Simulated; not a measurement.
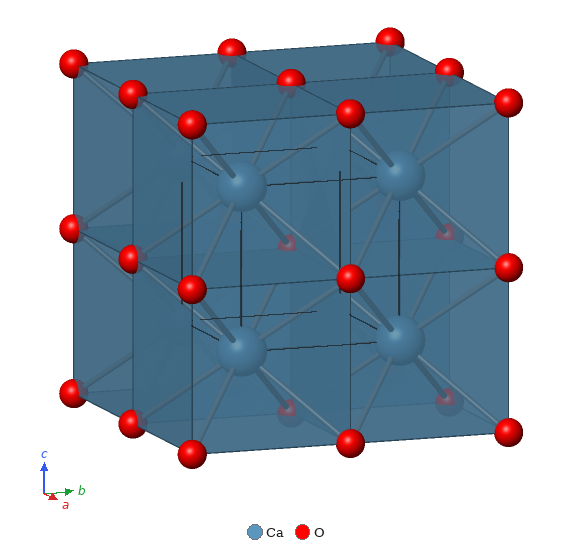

Structure drawing (polyhedral), viewed slightly off an axis. The edges of the unit cell are marked. Some atoms of the next cells are drawn as well.

CaO, a = 2.903 Å, b = 2.903 Å, c = 2.903 Å, α = 90.00°, β = 90.00°, γ = 89.05°. Strictly the space group is Cmmm (No. 65, within 0.01 Å). It is a distorted form of a primitive cubic structure, space group Pm-3m (No. 221) within 0.25 Å: caesium chloride (CsCl, B2) type. The structure comes from a structure type filled with these elements by a generator (whether the compound takes this form wasn't checked). The cell was then strained or its atoms displaced on purpose. It was the input of a calculation with the program.

This one geometry was computed with an electronic-structure code (DFT, plane waves, PAW) at three levels of theory: r2SCAN, PBE and HSE06. It was relaxed with r2SCAN and then strained.

> Which level gives the highest pressure at this volume, and what does that say about its equilibrium volume?

Highest: PBE (3.7 GPa), which points to the largest equilibrium volume. Lowest, with the smallest volume: r2SCAN (0.0 GPa) and HSE06 (0.5 GPa). Levels within 0.5 GPa of each other can't be told apart.

> How does the band gap change with the level of theory?

PBE: a gap of 2.77 eV, indirect; r2SCAN: a gap of 3.28 eV, indirect; HSE06: a gap of 4.48 eV, indirect.

> Collect the results in a table.

| level | cutoff (eV) | k-mesh of the run's cell | gap (eV) | pressure (GPa) |
| --- | --- | --- | --- | --- |
| r2SCAN | 500 | 8×8×8 | 3.28 | 0.0 |
| PBE | 420 | 8×8×8 | 2.77 | 3.7 |
| HSE06 | 420 | 6×6×6 | 4.48 | 0.5 |

Gaps are taken on the k-mesh, the band path or extra points of each run.

Wall times with 2 atoms in the input: PBE single point, 5.2 s; r2SCAN single point, 7.7 s; HSE06 single point, 81 s. They ran on 4 threads (processor not recorded). Launch command: `dft run input.yaml --threads 4 --pin off --max-ram 3686MiB --backend cpu --events-out ev --progress --plain --runs-dir out`. This isn't a like-for-like benchmark. The program was a development build.
